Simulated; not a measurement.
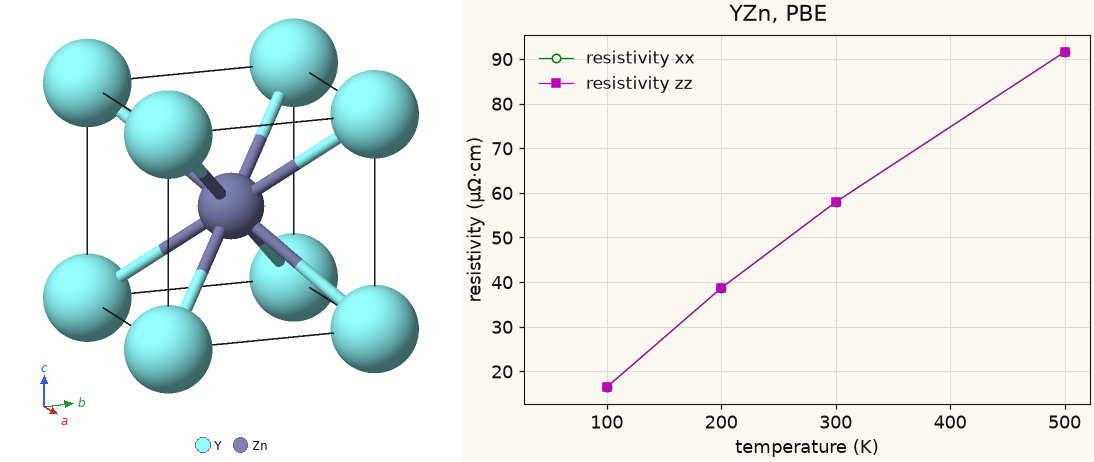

The plot gives the computed resistivity xx and resistivity zz against temperature for YZn, space group Pm-3m (No. 221) (cell built by us, not taken from a database). The conventional cell is drawn beside the plot.

Cell as given: a = 3.580 Å, b = 3.580 Å, c = 3.580 Å, α = 90.00°, β = 90.00°, γ = 90.00°; 2 atoms.

How it was computed, with an electronic-structure code: plane-wave density functional theory, PAW datasets, Methfessel-Paxton smearing 0.2 eV: resistivity and Hall coefficient from the Boltzmann equation with scattering by harmonic phonons alone, displaced supercell. Level: PBE, no spin polarisation.

- PAW set: soft_2
- wave cutoff: 420 eV
- k mesh: 10×10×10
- supercell: (2, 2, 2)
- fine mesh: 20×20×20

The point at temperature 50 K is left out of the plot. What does the calculation give there?

```tsv
temperature (K)	resistivity xx (μΩ·cm)	resistivity zz (μΩ·cm)
50	4.5	4.5
```

Caveats: not converged in the fine mesh; small supercell, couplings not converged in it.

Cost: the PBE phonon run behind this took 44 s of wall time on 8 threads of Arm Neoverse V1, with a peak memory of 2.3 GiB. Command: `dft run input.yaml --threads 8 --pin off --max-ram 15360MiB --backend cpu --events-out ev --progress --plain --runs-dir out`. The host was shared, so the time is rough. The program was a development build.
